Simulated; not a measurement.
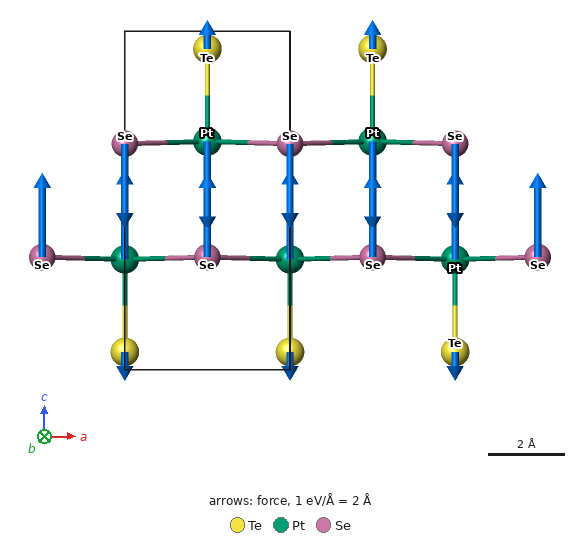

Starting geometry of solid TePtSe (a generated structure, set up in P4/nmm) (coarse preliminary run) with the computed forces as blue arrows. The picture is a ball-and-stick view of the cell of the calculation, repeated 2 × 1 × 1 with one cell outlined, seen along the b axis.

Method: DFT PBE, scalar-relativistic, plane waves, PAW. Settings: plane-wave cutoff 420 eV; k-point mesh 4 × 4 × 2; occupations gaussian; smearing width 0.1 eV; no spin polarisation; cell and atoms relaxed; force threshold 0.04 eV/Å; at most 70 steps.

Q: What follows when this structure is relaxed?

A: It isn't relaxed: the largest force vector, on Pt atoms, is 1.20 eV/Å. The atoms end up moving mostly along the starting forces (cosine between the two patterns 0.88). The largest moves relative to the cell, 0.40 Å, are those of Se atoms. By element the largest moves are Se 0.40 Å, Pt 0.17 Å. Te stays in place. The volume changes by −18.7 %, with a = b 4.390 → 3.989 Å (−9.1 %), c 8.999 → 8.855 Å (−1.6 %). Near-neighbour distances that change, for instance: Pt–Se 3.072 → 2.458 Å, Se–Te 3.466 → 3.815 Å, Te–Te 3.245 → 2.973 Å, Pt–Se 3.104 → 2.836 Å. Bond angles that change, for instance: Pt–Se–Pt 177.8° → 168.2°, Se–Pt–Se 177.8° → 168.2°, Te–Pt–Se 91.1° → 95.9°. The space group stays P4/nmm (No. 129). The energy falls by 2.677 eV per cell of the calculation in 5 accepted moves (6 points after the start). Largest force component: 1.2 eV/Å at the start, 0.022 eV/Å at the end. Pressure: −8.99 GPa at the start and −0.08 GPa at the end. The SCF was repeated once at an unchanged geometry on a basis and grid sized afresh for the cell, which shifted the energy by 5.0 meV per cell of the calculation at most. Cost: 32 s on 1 thread of Intel(R) Xeon(R) 6975P-C (Granite Rapids), with other jobs on the host, peak memory 0.51 GiB.
